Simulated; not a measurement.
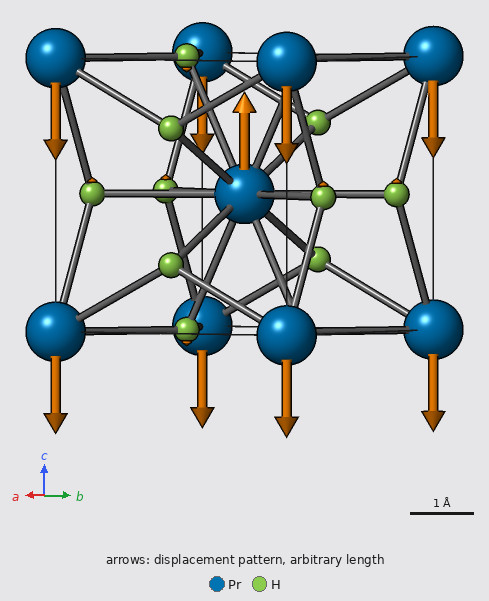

One vibrational mode of crystalline PrH3 (a generated structure) at the zone centre. The orange arrows are the displacements of the atoms (eigenvector over the root of the mass), of arbitrary overall length and sign. Style: ball-and-stick. Shown: the cell of the calculation, from a free direction.

Computed with an electronic-structure code, DFT PBE, scalar-relativistic, plane waves, PAW; 4f electrons in the core of a trivalent norm-conserving potential. (plane-wave cutoff 660 eV; k-point mesh 8 × 8 × 8; occupations gaussian; smearing width 0.01 eV; no spin polarisation)

Frequencies are those without the non-analytic (LO–TO) term.

Q: What mode is this, and where does it lie in the spectrum?

A: This is the T₂u mode (triply degenerate; one member of the set is drawn) at 137 cm⁻¹, the lowest optical level, silent by symmetry (neither infrared- nor Raman-active). All motion is along c; atoms of one kind move against one another, with no net shift of any sublattice; it stretches short H–Pr bonds (2.45 Å).

The PBE phonon run behind this took 19 min of wall time on one thread of Intel Xeon at 2.7 GHz, with a peak memory of 2.1 GiB. Command: `dft run input.yaml --threads 1 --pin off --max-ram 2560MiB --backend cpu --events-out ev --progress --plain --runs-dir out`. The host was shared, and the program was a development build.
